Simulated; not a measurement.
## Ta: 5 runs along one coordinate

System: Ta (2 atoms in the cell).
Method: DFT, LDA (PW92), plane waves (420 eV) with PAW, scalar-relativistic, no spin polarisation.

The 5 runs differ only in the geometry, by an even scaling of the cell at fixed fractional positions.

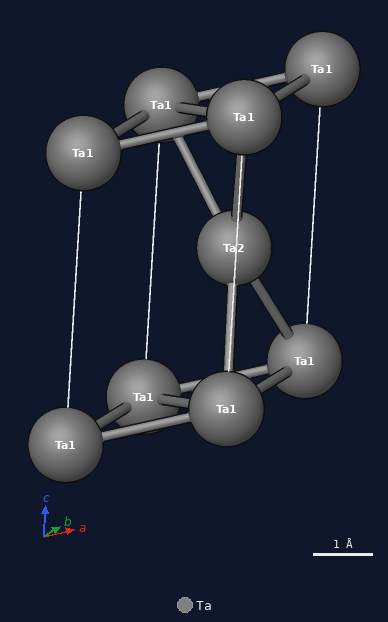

Figure 1. The structure of run 3 (ball-and-stick view of the reduced cell, seen slightly off an axis; atoms are numbered from 1 in the order of the input).

**Input of run 3**
```yaml
crystal:
  lattice:
    - [-3.4857007521, 3.4875292408, 1.4175551872]
    - [3.4875292408, -3.4857007521, 1.4175551872]
    - [1.8466100789, 1.8466100789, -1.4142063069]
  atoms:
    - { symbol: Ta, position: [0.9999894505, 1.05495e-05, 1.0] }
    - { symbol: Ta, position: [0.7500105495, 0.2499894505, 0.5] }
hamiltonian:
  xc: lda
  pseudopotentials:
    kind: paw
    paw:
      Ta: "pseudopotentials/Ta.paw"
basis:
  ecutwfc: 420
  fft_grid_basis: typed
kpoints:
  mp_grid: { grid: [15, 15, 14], shift: [0, 0, 0] }
magnetization:
  spin_polarized: false
scf:
  occupations: { method: fermi_dirac, width: 0.1 }
  lower_state_search: "off"
output:
  stress: true
```

Command:
```bash
dft run input.yaml --threads 2 --pin off --max-ram 5120MiB --backend cpu --events-out ev --progress --plain --runs-dir out
```

Lattice vectors (Å) and fractional positions of run 3:
```
  -3.485701    3.487529    1.417555
   3.487529   -3.485701    1.417555
   1.846610    1.846610   -1.414206
Ta  0.999989  0.000011  1.000000
Ta  0.750011  0.249989  0.500000
```

Run 2 differs from it as follows:
```diff
-    - [-3.4857007521, 3.4875292408, 1.4175551872]
-    - [3.4875292408, -3.4857007521, 1.4175551872]
-    - [1.8466100789, 1.8466100789, -1.4142063069]
+    - [-3.3939288329, 3.3957091809, 1.3802336357]
+    - [3.3957091809, -3.3939288329, 1.3802336357]
+    - [1.7979923222, 1.7979923222, -1.3769729251]
```

**Results, with one run withheld**

| run | volume per atom (Å³) | free energy per atom, from the lowest run given (meV) | pressure (GPa) |
| --- | --- | --- | --- |
| 1 | 16.155 | 66.26 | 20.48 |
| 2 | 16.858 | ? | ? |
| 3 | 18.263 | 0.00 | −7.71 |
| 4 | 18.965 | 48.11 | −14.04 |
| 5 | 19.667 | 121.48 | −19.26 |

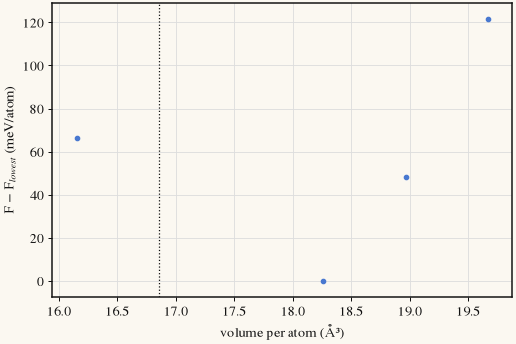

Figure 2. Free energy per atom of the runs given; the dotted line marks run 2.

What should run 2 give?

A quadratic polynomial in V^(−2/3) (the Birch–Murnaghan form), fitted to the 4 runs given, misses them by at most 0.10 meV per atom. With x = V^(−2/3) − 0.14464 Å⁻², it reads F = −3.9287 − 8164.3 x + 1.1901e+06 x² (meV per atom). At run 2 it gives 1.40 meV per atom, and the run itself gives 1.93. The slope of the fit gives a pressure −dF/dV of 9.24 GPa there, and the run prints 9.23 GPa. The fit has its minimum at 17.551 Å³ per atom, where V d²F/dV² gives 212 GPa. Cell shape and fractional positions are held, so this is the stiffness under even scaling; the relaxed bulk modulus wasn't computed.

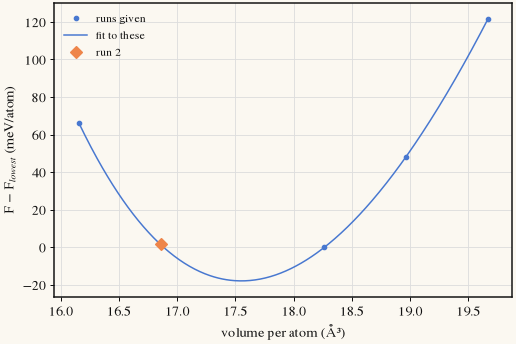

Figure 3. The fit and the withheld run.

**Output, shortened to warnings, some set-up lines, iterations and results (run 2)**
```
Warning: [file] the record states the generating functional pbe (its physics header spells it `PBE`), which answers neither for hamiltonian.xc's functional nor for the lda family's — results may be inconsistent (PPs are generated against a specific XC)
Basis set: ecut = 420 eV, 653 PW (Γ)
Symmetry: 4 space group operations
k-points: 848 of 3150
Initial density: superposition of atomic densities (neutral atoms: chi_scale 0, normalization atom), corrected by the library's trained network
[...]
SCF iter   1: F=—  HF=-19364.921961 eV  |F-HF|=—  |Δ(HF+E_count)|=         —  Δρ=9.05e-3  dr2=2.03e-2  ethr=1.77e-3  ⟨swp⟩=5.3  Hψ=64472  notcnv=0
SCF iter   2: F=—  HF=-19364.917561 eV  |F-HF|=—  |Δ(HF+E_count)|=   4.40e-3  Δρ=5.49e-3  dr2=8.22e-3  ethr=7.81e-5  ⟨swp⟩=1.1  Hψ=21534  notcnv=0
SCF iter   3: F=—  HF=-19364.914779 eV  |F-HF|=—  |Δ(HF+E_count)|=   2.78e-3  Δρ=4.94e-4  dr2=3.37e-5  ethr=3.16e-5  ⟨swp⟩=2.0  Hψ=18740  notcnv=0
SCF iter   4: F=—  HF=-19364.914762 eV  |F-HF|=—  |Δ(HF+E_count)|=   1.66e-5  Δρ=1.18e-4  dr2=2.44e-6  ethr=1.30e-7  ⟨swp⟩=2.0  Hψ=25938  notcnv=0
SCF iter   5: F=—  HF=-19364.914762 eV  |F-HF|=—  |Δ(HF+E_count)|=   1.39e-7  Δρ=4.46e-5  dr2=1.72e-6  ethr=9.38e-9  ⟨swp⟩=2.1  Hψ=21148  notcnv=0
SCF iter   6: F=—  HF=-19364.914762 eV  |F-HF|=—  |Δ(HF+E_count)|=   3.57e-7  Δρ=1.57e-5  dr2=1.80e-7  ethr=6.63e-9  ⟨swp⟩=2.0  Hψ=20203  notcnv=0
SCF iter   7: F=-19364.914762 eV  HF=-19364.914762 eV  |F-HF|=1.68e-8  |Δ(HF+E_count)|=   3.63e-8  Δρ=7.10e-6  dr2=2.09e-8  ethr=3.85e-10  ⟨swp⟩=4.0  Hψ=44612  notcnv=0
SCF 1 converged in 7 iterations: F = -19364.914762 eV  dr2 = 2.09e-8
SCF converged after 7 iterations
Free energy (F): -19364.914762 eV
Harris-Foulkes:  -19364.914762 eV  (|F-HF|=1.68e-8)
Internal energy: -19364.850081 eV  (E = F + TS)
E sigma→0 (E₀):  -19364.882421 eV
Entropy (-TS):   -0.064681 eV (-32.340 meV/atom)
Fermi energy:    19.982859 eV
--- Per-component energies (eV) ---
  E_band       = -176.622709
  E_kinetic    = 738.500096
  E_local      = -1038.594455  (includes V_loc(G=0)·N_el)
  E_nonlocal   = 43.124880
  E_hartree    = 364.152125
  E_xc         = -435.650509
  E_vxc        = -410.665562  (∫ρ·V_xc dr)
  E_paw        = -16298.837026  (= ΣΔE_a)
  E_vpaw       = -237.291449  (= ΣTr[D̂ρ^β])
  E_aug_tail   = 0.000292  (compensation charges beyond the density's cutoff)
  E_ewald      = -2738.063290
  E_core_change = 0.517806  (= ΣΔE_core)
  E_smearing   = -0.064681  (= −TS)
  E_closure    = 0.000000  (closes the sum)
  Σ components = -19364.914762   (vs F -19364.914762, Δ=0.00e0)
--- Stress (GPa, compression-positive) ---
        9.503910       0.162138      -0.082150
        0.162138       9.503910      -0.082150
       -0.082150      -0.082150       8.679949
  P = ⅓ Tr σ = 9.2293 GPa (92.293 kbar)
```

The program warns: the PAW datasets were made with another functional. Spin–orbit coupling is left out, which matters for Ta.

Timing: 5 timed runs behind this (inputs of 2 atoms) needed 13 to 16 s of wall time each (median 15 s), on 2 threads of Arm Neoverse V1. The hosts were shared, and the program was a development build.
